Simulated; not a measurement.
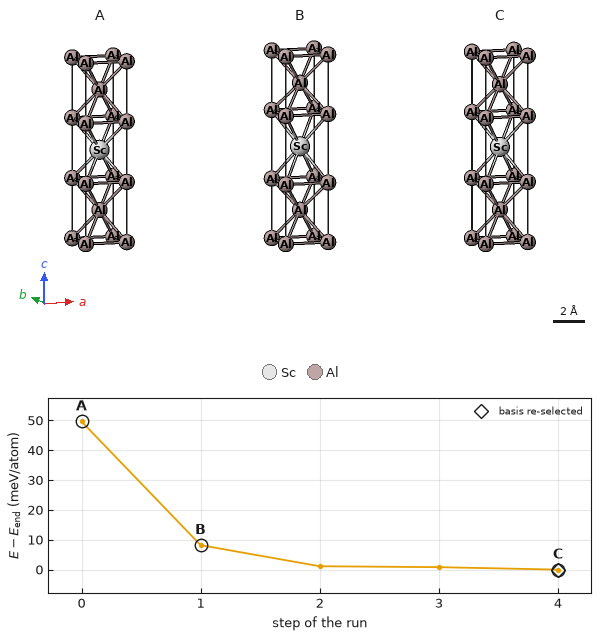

Frames of a relaxation of solid ScAl5 (a generated structure, set up in P4/mmm) (coarse preliminary run), marked on the history of the run. Style: ball-and-stick. Shown: the cell of the calculation, slightly off an axis.

Method: DFT PBE, scalar-relativistic, plane waves, PAW.

Input file:
```yaml
crystal:
  lattice:
    - [2.8338751, 0.0, 0.0]
    - [0.0, 2.8338751, 0.0]
    - [0.0, 0.0, 12.02311381]
  atoms:
    - { symbol: Sc, position: [0.5, 0.5, 0.5] }
    - { symbol: Al, position: [0.0, 0.0, 0.0] }
    - { symbol: Al, position: [0.5, 0.5, 0.16666667] }
    - { symbol: Al, position: [0.0, 0.0, 0.33333333] }
    - { symbol: Al, position: [0.0, 0.0, 0.66666667] }
    - { symbol: Al, position: [0.5, 0.5, 0.83333333] }
basis:
  ecutwfc: 420
kpoints:
  mp_grid: { grid: [6, 6, 2] }
hamiltonian:
  xc: pbe
scf:
  occupations: { method: gaussian, width: 0.1 }
  lower_state_search: "off"
output:
  forces: true
  stress: true
  eigenvalues: true
relax:
  adjacent_minimum: "off"
  f_tol: 0.04
  max_steps: 70
  cell: { stress_tol: 0.4 }
```

Command:
```bash
dft run input.yaml --threads 1 --pin off --max-ram 2560MiB --backend cpu --events-out ev --progress --plain --runs-dir out
```

**What happens along the run?**

After 3 accepted moves (4 points after the start) the energy has fallen by 49.7 meV per atom. The largest force component goes from 0.94 to 0.0046 eV/Å. The pressure goes from 8.21 to 0.12 GPa. The SCF was repeated once at an unchanged geometry on a basis and grid sized afresh for the cell, which shifted the energy by 0.8 meV per atom at most. The largest moves relative to the cell, 0.13 Å, are those of Al4 and Al5. Al4 goes along −c. Sc stays in place. Cell: a = b 2.834 → 2.906 Å (+2.5 %), c 12.023 → 12.391 Å (+3.1 %). Volume +8.4 %. Near-neighbour distances that change, for instance: Sc1–Al4 2.834 → 3.004 Å, Sc1–Sc1 2.834 → 2.906 Å, Al2–Al2 2.834 → 2.906 Å, Al2–Al3 2.834 → 2.888 Å. The space group stays P4/mmm (No. 123). Energy changes below include the shifts from bases selected anew. From step 0 to 1: Al atoms move most (0.20 Å), volume +11.0 %, energy −41.5 meV per atom. From step 1 to 4: Al atoms move most (0.08 Å), volume −2.4 %, energy −8.2 meV per atom.

| step | E − E(0), meV/atom | largest force component, eV/Å | pressure, GPa | volume, Å³/atom | note |
| --- | --- | --- | --- | --- | --- |
| 0 | 0.00 | 0.9409 | 8.21 | 16.093 |  |
| 1 | -41.47 | 0.3826 | -1.73 | 17.862 |  |
| 2 | -48.54 | 0.0757 | -0.39 | 17.536 |  |
| 3 | -48.85 | 0.0047 | 0.06 | 17.440 |  |
| 4 | -49.68 | 0.0046 | 0.12 | 17.440 | same geometry, new basis |

Cost: the PBE cell relaxation behind this (6 atoms in its input) took 21 s (wall time) on one thread of AMD EPYC (Zen 3), with a peak memory of 0.39 GiB. The host was shared with other jobs. The program was a development build.
